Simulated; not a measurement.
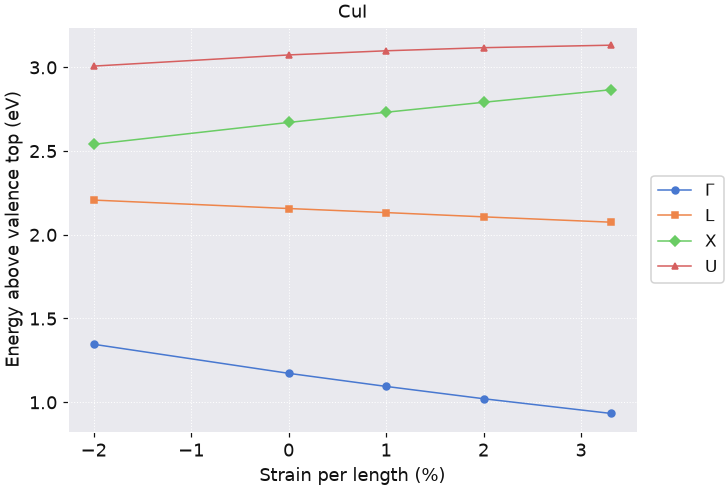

Lowest conduction level at each named k point, counted from the valence-band top at Γ. The names follow the standardised cell of this lattice; in reduced coordinates of the cell that was run, L is (0, 0, 0.5), X is (−0.5, −0.5, 0) and U is (−0.375, −0.375, 0.25).

System: zincblende CuI, space group F-43m (No. 216), 2 atoms in the primitive cell, relaxed with r2SCAN; unstrained, cubic a = 6.024 Å. All lengths are scaled by the strain listed; symmetry fixes the atoms. Points keep the names and reduced coordinates of the unstrained primitive cell. PBE, built-in PAW set, no spin polarisation, no spin-orbit coupling, 8×8×8 k mesh, 420 eV cutoff, Fermi-Dirac smearing of 0.02 eV.

**How does each level move from −2 % to +3.31 %?**

Γ falls by 0.42 eV, L falls by 0.14 eV, X rises by 0.33 eV and U rises by 0.12 eV.

**Which of these conduction levels is lowest, and does that change?**

The lowest is the one at Γ, over the whole range, so among these points the gap stays direct.

**How fast do the levels move with strain?**

Straight lines through the points have slopes of −78 at Γ, −25 at L, +61 at X and +24 at U (meV for each 1 % of strain).

The values:
| strain | Γ (eV) | L (eV) | X (eV) | U (eV) |
| --- | --- | --- | --- | --- |
| −2 % | 1.35 | 2.21 | 2.54 | 3.01 |
| 0 % | 1.17 | 2.16 | 2.67 | 3.07 |
| +1 % | 1.09 | 2.13 | 2.73 | 3.10 |
| +2 % | 1.02 | 2.11 | 2.79 | 3.12 |
| +3.31 % | 0.93 | 2.07 | 2.87 | 3.13 |

Spin-orbit coupling is left out, which matters for I. LDA, GGA and most meta-GGA functionals understate gaps.

Timing: 5 timed runs behind this (PBE single point; inputs of 2 atoms) needed 1.2 to 5.5 s of wall time each (median 1.3 s), on 2 to 4 threads of AMD EPYC 7R43 (Zen 3) or Arm Neoverse V2 (where recorded). Launch command of the longest: `dft run input.yaml --threads 2 --pin off --max-ram 2211MiB --backend cpu --events-out ev --progress --plain --runs-dir out`. Some hosts were shared with other jobs. The program was a development build.
